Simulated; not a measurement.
InP

Input file:

```
crystal:
  lattice:
    - [0.0, 2.9537876348, 2.9537876348]
    - [2.9537876348, 0.0, 2.9537876348]
    - [2.9537876348, 2.9537876348, 0.0]
  atoms:
    - { symbol: In, position: [0.0, 0.0, 0.0] }
    - { symbol: P, position: [0.25, 0.25, 0.25] }
kpoints:
  mp_grid: { grid: [8, 8, 8] }
  band_path:
    path:
      - [0.0, 0.0, 0.0]
      - [-0.5, -0.5, 0.0]
      - [-0.375, -0.375, 0.25]
      - [-0.375, 0.0, 0.375]
      - [0.0, 0.0, 0.5]
      - [-0.5, -0.25, 0.25]
    npoints: 1
hamiltonian:
  xc: pbe
scf:
  occupations: { method: fermi_dirac, width: 0.02 }
  n_extra_bands: 4
output:
  forces: true
  stress: true
  eigenvalues: true
  write_density: true
  write_potential: true
  elf: true
  volumetric_format: npy
```

Run with:

```sh
dft run input.yaml --threads 2 --pin off --max-ram 29491MiB --backend cpu --events-out ev --progress --plain --runs-dir out
```

Below, planes, directions and counts refer to the conventional cell (a = 5.91 Å, b = 5.91 Å, c = 5.91 Å, α = 90.00°, β = 90.00°, γ = 90.00°).

Space group F-43m; started from the zincblende prototype, which need not be the ambient phase.

These are results of an electronic-structure code, DFT, PBE, plane waves, PAW, not measurements.

The density is the valence pseudo-density of a PAW calculation; it isn't the true density close to the nuclei.

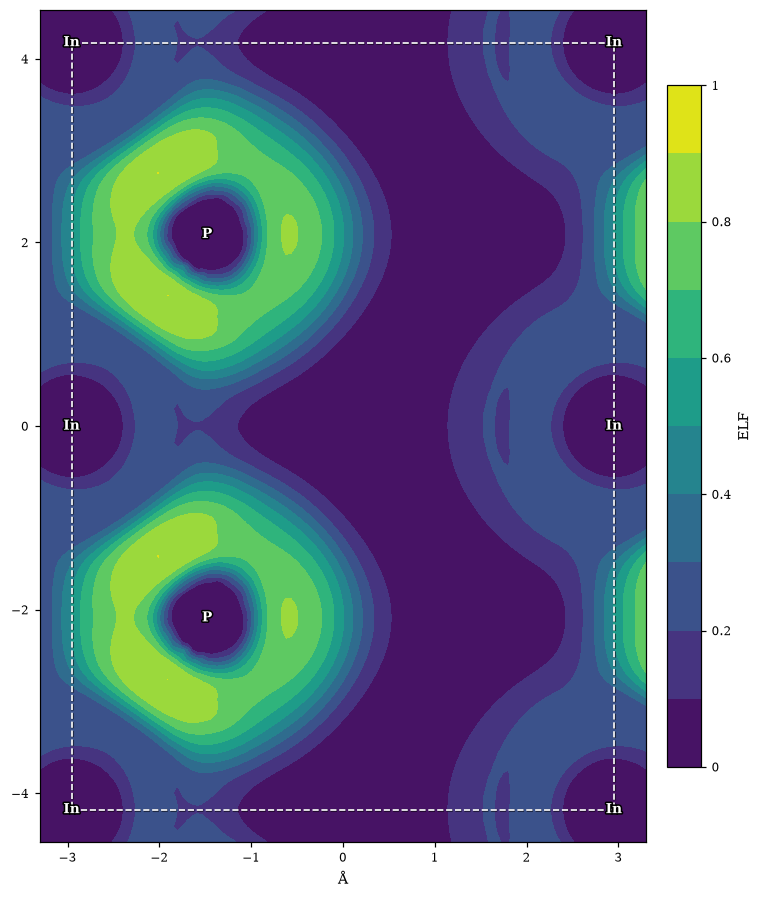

Figure 1. Electron localisation function on the (110) plane of the conventional cell.

### What does the map show?

The section cuts through In and P sites. In–P (2.56 Å): the ELF peaks at about 0.90 in the valence shell of P, 0.8 Å from its nucleus, and is about 0.55 at the midpoint.

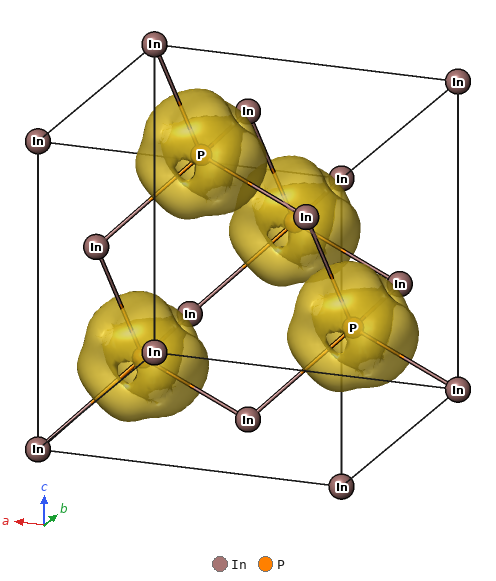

Figure 2. Isosurface of the ELF at 0.75 (yellow), seen at an oblique angle. Only the valence region is drawn (cores and ρ < 0.01 e/Å³ removed). Sticks mark near contacts.

### What do the ELF domains correspond to?

The surface consists of four regions wrapped around P (the valence shell of each), counted in one cell of 8 atoms. Any copies at cell faces, edges or corners count once.

### Metal or insulator at this level of theory?

It is gapped, with a Kohn–Sham gap of 0.59 eV on the k-point mesh (the band edges may lie off the mesh, which would make the gap smaller).

The PBE single point behind this (2 atoms in its input) took 1.2 s on 2 threads of AMD EPYC 7R13 (Zen 3), with a peak memory of 0.46 GiB. The host was shared with other jobs. The program was a development build.
